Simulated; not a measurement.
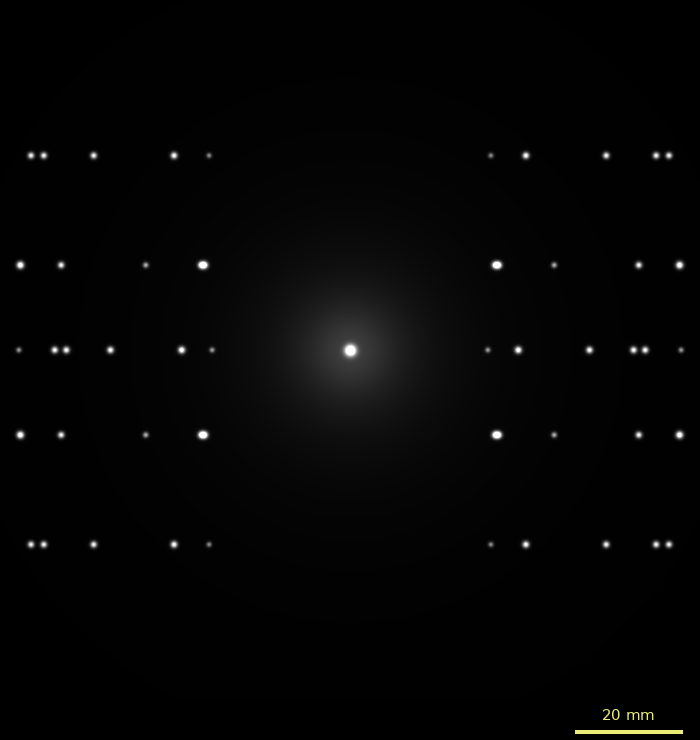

Simulated X-ray rotation photograph: Cu Kα radiation (λ = 1.5418 Å), cylindrical film of radius 57.3 mm unrolled, rotation axis vertical and normal to the beam, kinematic intensities without Lorentz or polarisation factors, the film spanning ±63° about the beam; spots down to d = 1.43 Å.

**What lattice repeat along the rotation axis do the layer lines give?**

The first layer line lies 16.0 mm from the equator, so tan ν = 0.279, sin ν = 0.269 and the period is λ/sin ν = 5.73 Å. Further lines follow at 36.6 mm.

The crystal is La, space group P6/mmm (No. 191), a = 5.73 Å, c = 3.43 Å (hexagonal axes). Structure: the end point of a relaxation with DFT, LDA (PW92), plane waves (420 eV) with PAW, scalar-relativistic; the starting structure was generated, so it need not be a known form of this composition.

**About which axis was it rotated?**

About [100] (or an equivalent direction), whose length in the conventional cell is 5.728 Å.

Run time: the run behind this (3 atoms in its input) took 20 s (wall time) on 2 threads (processor not recorded). The program was a development build.
